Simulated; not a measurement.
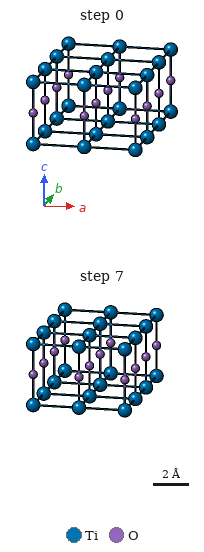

The structure of solid TiO (a generated structure, set up in P4/mmm) before (top) and after (bottom) a relaxation, at one scale.

A ball-and-stick model of the cell of the calculation, repeated 2 × 3 × 1 with one cell outlined, seen slightly off an axis.

The run lets cell and atoms move.

Level of theory: Kohn-Sham DFT of a periodic cell, PBE, built-in PAW.

Input
```yaml
crystal:
  lattice:
    - [3.00939, 0.0, 0.0]
    - [0.0, 3.00939, 0.0]
    - [0.0, 0.0, 3.68042]
  atoms:
    - { symbol: Ti, position: [0.0, 0.0, 0.0] }
    - { symbol: O, position: [0.0, 0.0, 0.5] }
hamiltonian:
  xc: pbe
  pseudopotentials: { kind: paw }
kpoints:
  mp_grid: { grid: [9, 9, 7] }
scf:
  occupations: { method: fermi_dirac, width: 0.05 }
output:
  forces: true
  stress: true
  eigenvalues: true
  write_density: true
  write_potential: true
  elf: true
  volumetric_format: npy
relax:
  f_tol: 0.01
  max_steps: 40
  cell: { stress_tol: 0.05, p_target: 20.0 }
```

Run as
```bash
dft run input.yaml --threads 2 --pin off --max-ram 5632MiB --backend cpu --events-out ev --progress --plain --runs-dir out
```

Describe what moved and what it gained.

Answer. After 5 accepted moves (7 points after the start) the energy has risen by 179 meV per atom. With the target pressure of 20 GPa, the enthalpy E + pV changes by −258 meV per atom. All forces vanish by symmetry, so only the cell relaxes. The pressure goes from 0.13 to 20.00 GPa. At 2 points the geometry stayed and the basis and grid were re-selected for the new cell (energy shift of 2.6 meV per atom at most each time). No atom moves by more than 0.005 Å relative to the cell. The volume changes by −21.0 %, with a = b 3.009 → 2.698 Å (−10.3 %), c 3.680 → 3.616 Å (−1.8 %). Among the contacts that change: Ti–Ti 3.009 → 2.698 Å, O–Ti 1.840 → 1.808 Å. The space group stays P4/mmm (No. 123).

The PBE cell relaxation behind this (2 atoms in its input) took 7.8 s on 2 threads of Arm Neoverse V2, with a peak memory of 0.32 GiB. The host was shared, and the program was a development build.
